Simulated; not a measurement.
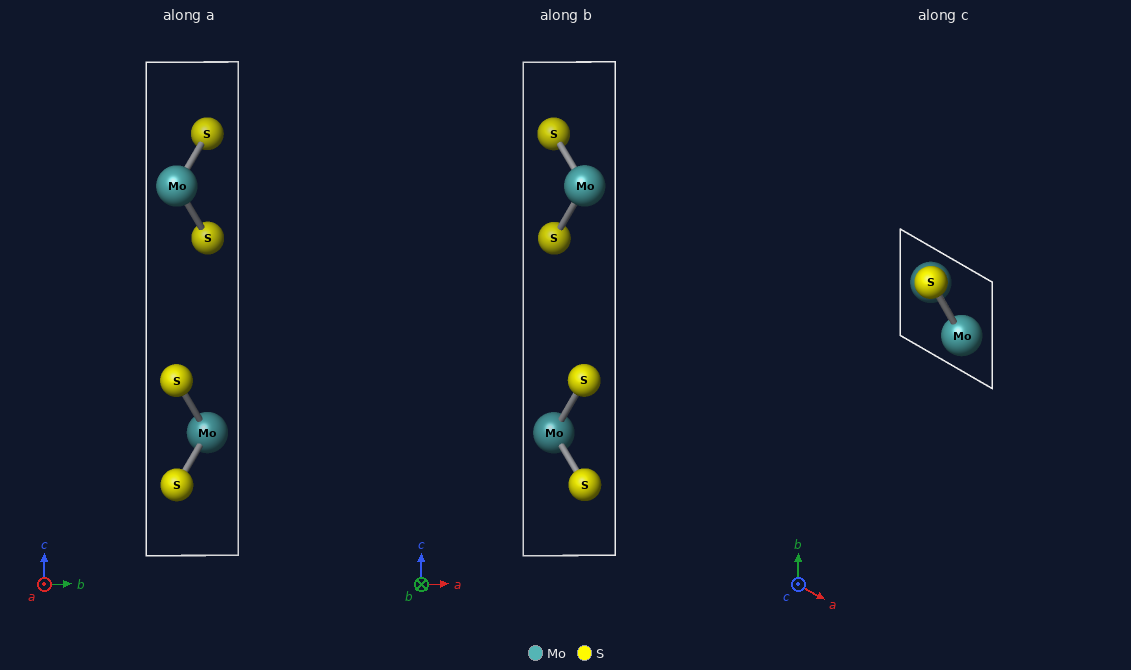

View along the a axis, along the b axis and along the c axis, drawn as a ball-and-stick model. Atoms at the boundary of the unit cell (the box) are drawn once for each face, edge or corner they touch.

Cell constants: a = 3.18 Å, b = 3.19 Å, c = 14.78 Å, α = 89.95°, β = 89.71°, γ = 120.01°.

Treated as bonds: Mo–S up to 3.04 Å (cut-off distances).

Work out the formula from the picture.

Answer. MoS2. The cell holds 2 Mo, 4 S, counting shared atoms by their share.

Describe the bonded network.

Answer. The contacts within bonding distance build MoS2 layers parallel to (001).

What is the undistorted parent?

Answer. Strictly the space group is C2/m (No. 12, within 0.01 Å). It is a distorted form of a primitive hexagonal structure, space group P6_3/mmc (No. 194) within 0.25 Å: 2H molybdenite (MoS₂) type.

Origin of the cell: a known structure type with the cell strained and the atoms shaken on purpose. The structure drawn was relaxed with DFT, PAW plane waves, PBE.

Timing: the run behind this (6 atoms in its input) took 3.3 min (wall time) on 2 threads of Arm Neoverse N1, with a peak memory of 0.43 GiB. The command was `dft run input.yaml --threads 2 --pin off --max-ram 4096MiB --backend cpu --events-out ev --progress --plain --runs-dir out`. The host was shared, and the program was a development build.
